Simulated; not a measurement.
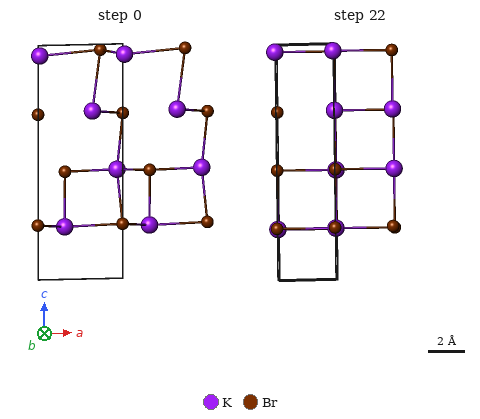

The structure of a crystal of KBr (built on the 4H polytype type) before (left) and after (right) a relaxation, at one scale.

The picture is a ball-and-stick view of the cell of the calculation, repeated 2 × 1 × 1 with one cell outlined, seen along the b axis.

Case: shaken.

Computed with DFT, PBEsol, plane waves, PAW. (plane-wave cutoff 420 eV; k-point mesh 6 × 6 × 2; occupations fermi dirac; smearing width 0.05 eV; no spin polarisation; cell and atoms relaxed; force threshold 0.01 eV/Å; at most 120 steps)

### Describe what moved and what it gained.

After 18 accepted moves (22 points after the start) the energy has fallen by 144 meV per atom. The largest force component goes from 0.56 to 0.00018 eV/Å. The pressure goes from 0.77 to 0.00 GPa. The line search rejected the trial steps at points 15, 17 of the run, counted from 0. At 2 points the geometry stayed and the basis and grid were re-selected for the new cell (energy shift of 1.4 meV per atom at most each time). The largest move relative to the cell is that of a K atom, 1.16 Å along [2 1 0]. By element the largest moves are K 1.16 Å, Br 1.09 Å. The volume changes by −16.6 %, with a 5.509 → 4.632 Å (−15.9 %), b 5.485 → 6.549 Å (+19.4 %), c 13.034 → 13.102 Å (+0.5 %), α 88.8° → 90.0°, β 89.6° → 90.0°, γ 121.2° → 135.0°. Near-neighbour distances that change, for instance: Br–K 6.547 → 3.275 Å, Br–K 6.425 → 3.275 Å, Br–K 6.210 → 3.275 Å, Br–K 6.062 → 3.275 Å. New near contacts form: Br–K (4.59 → 3.28 Å), Br–K (6.06 → 3.28 Å), Br–K (6.21 → 3.28 Å), Br–K (6.42 → 3.28 Å). Bond angles that change, for instance: Br–K–Br 112.4° → 180.0°, K–Br–K 112.4° → 180.0°, K–Br–K 115.8° → 180.0°. The space group (tolerance 0.01 Å) goes from P1 (No. 1) to Fm-3m (No. 225).

Timing: the PBEsol relaxation behind this (8 atoms in its input) took 4.1 min of wall time on 4 threads of Intel Xeon Platinum 8259CL (Skylake/Cascade Lake), with a peak memory of 0.99 GiB. Command: `dft run input.yaml --threads 4 --pin off --max-ram 4608MiB --backend cpu --events-out ev --progress --plain --runs-dir out`. The host was shared with other jobs. The program was a development build.
